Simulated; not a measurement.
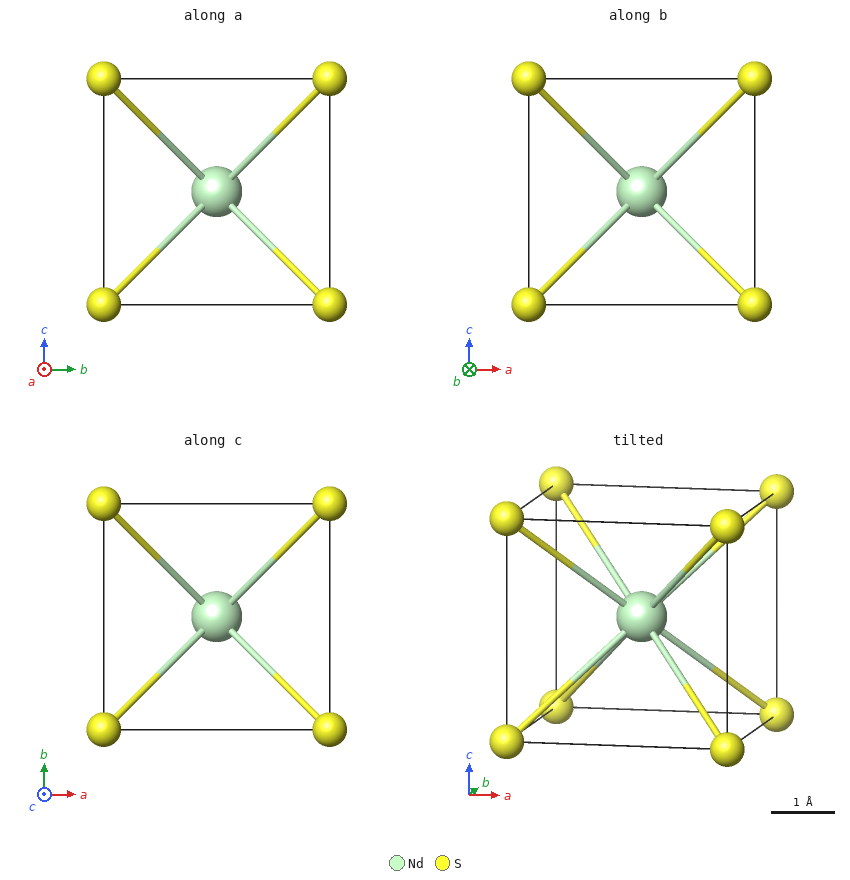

An orthographic ball-and-stick view of the structure, along the a axis, along the b axis, along the c axis and slightly off an axis. Lines trace the edges of the conventional unit cell.

Lattice parameters: a = 3.6309 Å, b = 3.6309 Å, c = 3.6309 Å, α = 90.000°, β = 90.000°, γ = 90.000°.

> Set out the cell and atoms as a CIF in P1 with every atom of the cell.

```cif
data_structure
_symmetry_space_group_name_H-M 'P 1'
_symmetry_Int_Tables_number 1
_cell_length_a 3.6309
_cell_length_b 3.6309
_cell_length_c 3.6309
_cell_angle_alpha 90.000
_cell_angle_beta 90.000
_cell_angle_gamma 90.000
_cell_volume 47.87
loop_
_atom_site_label
_atom_site_type_symbol
_atom_site_fract_x
_atom_site_fract_y
_atom_site_fract_z
_atom_site_occupancy
Nd1 Nd 0.5000 0.5000 0.5000 1
S1 S 0.0000 0.0000 0.0000 1
```

The initial geometry was a structure type filled with these elements by a generator (whether the compound takes this form wasn't checked). The cell was then strained or its atoms displaced on purpose. It was relaxed at fixed volume with DFT PBE, scalar-relativistic, plane waves, PAW.

Time and hardware: the PBE fixed-volume relaxation behind this (4 atoms in its input) took 61 s of wall time on 2 threads of Arm Neoverse V2, with a peak memory of 0.71 GiB. Command: `dft run input.yaml --threads 2 --pin off --max-ram 2662MiB --backend cpu --events-out ev --progress --plain --runs-dir out`. The host was shared, so the time is rough. The program was a development build.
